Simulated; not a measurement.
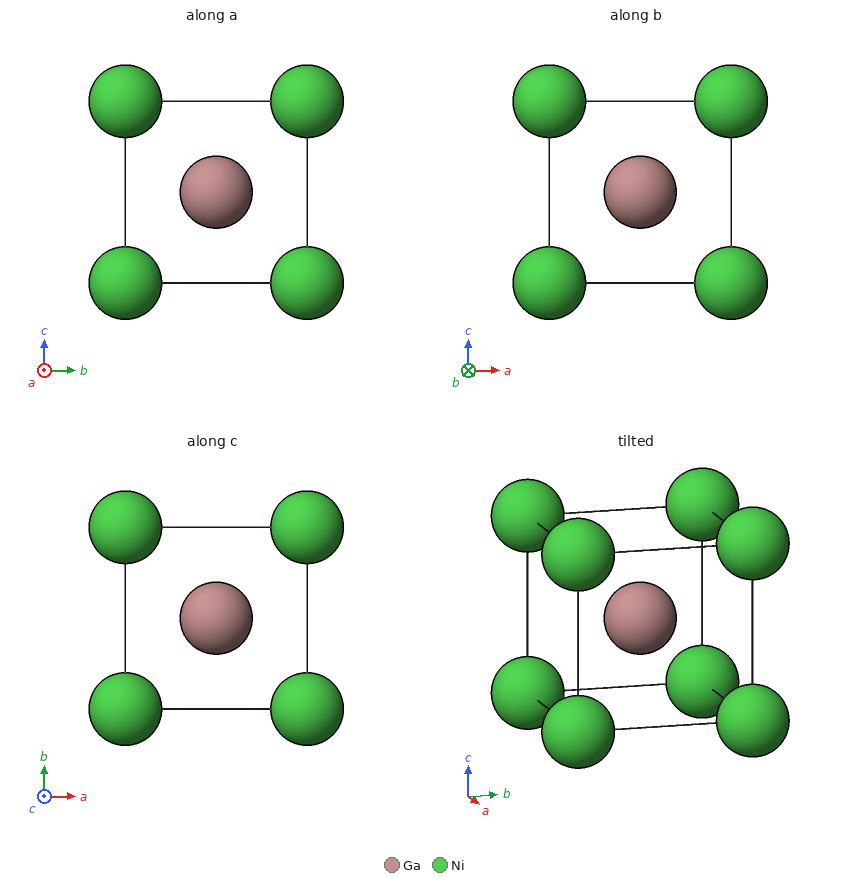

A spheres-only picture of a crystal structure, seen along the a axis, along the b axis, along the c axis and slightly off an axis. The parallelepiped is the conventional unit cell.

Lattice parameters: a = 3.012 Å, b = 3.012 Å, c = 3.012 Å, α = 90.00°, β = 90.00°, γ = 90.00°. Put a along x and b in the xy plane.

> Put the structure into a POSCAR file.

```
Ga Ni
1.0
     3.012    0.000    0.000
     0.000    3.012    0.000
     0.000    0.000    3.012
Ga Ni
1 1
Direct
  0.5000 0.5000 0.5000
  0.0000 0.0000 0.0000
```

The model was built from a structure type filled with these elements by a generator (whether the compound takes this form wasn't checked). The cell was then strained or its atoms displaced on purpose. It was run through an electronic-structure code as a DFT input.

At this level of theory the cell isn't at rest (stretched, at -11 GPa), so its distances can differ from those at equilibrium, the more so the softer the solid.

Run time: the PBE single point behind this (2 atoms in its input) took 7.7 s (wall time) on one thread of Intel Xeon Platinum 8375C (Ice Lake), with a peak memory of 0.46 GiB. The host was shared, and the program was a development build.
